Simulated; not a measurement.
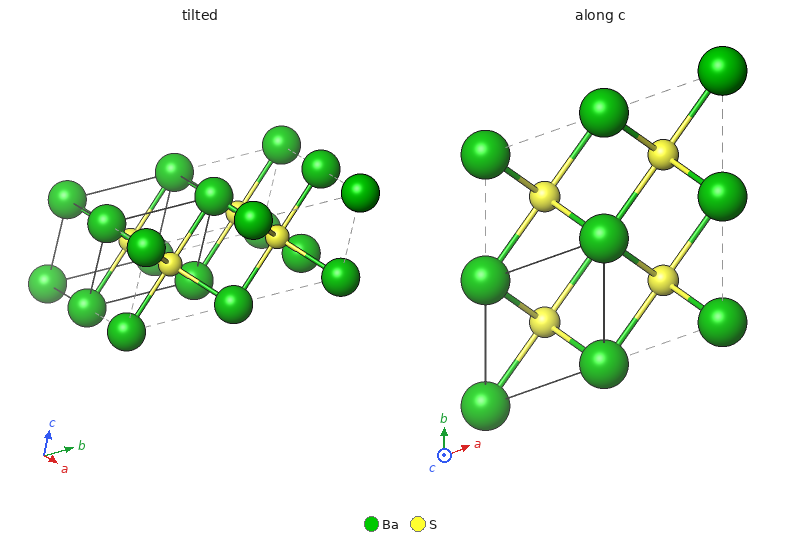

The crystal in a ball-and-stick representation, seen slightly off an axis and along the c axis. The simulation cell (solid box) is repeated to 2×2×1 cells.

Input used:
```yaml
crystal:
  lattice:
    - [0.0, 3.2117958671, 3.2117958671]
    - [3.2117958671, 0.0, 3.2117958671]
    - [3.2117958671, 3.2117958671, 0.0]
  atoms:
    - { symbol: Ba, position: [0.0, 0.0, 0.0] }
    - { symbol: S, position: [0.5, 0.5, 0.5] }
kpoints:
  mp_grid: { grid: [4, 4, 4] }
hamiltonian:
  xc: pbe
scf:
  occupations: { method: fixed }
gw:
  n_empty_bands: 490
  ecut_chi: 220
  qp_bands: [v2, c2]
  qp_kpoints: band_edges
  screening: { model: contour_deformation }
```
Run as:
```sh
dft run input.yaml --threads 4 --pin off --max-ram 7372MiB --backend cpu --events-out ev --progress --plain --runs-dir out
```

Calculation details: G0W0 on PBE, plane waves, PAW; wavefunction cutoff 420 eV, k-point mesh 4×4×4, no spin polarisation.

**Is the electronic structure metallic or gapped?**

A semiconductor with a GW gap of 3.53 eV on the k-mesh; by the Kohn–Sham levels that the GW step starts from, with a gap of 2.23 eV, indirect; the smallest direct gap is 2.34 eV.

The initial geometry was a structure type filled with these elements by a generator (whether the compound takes this form wasn't checked). Earlier steps of the study may have refined or changed the cell and positions. An electronic-structure calculation with the program was run on it.

The run behind this (2 atoms in its input) took 58 s of wall time on 4 threads of Arm Neoverse V2, with a peak memory of 0.93 GiB. The host was shared, and the program was a development build.
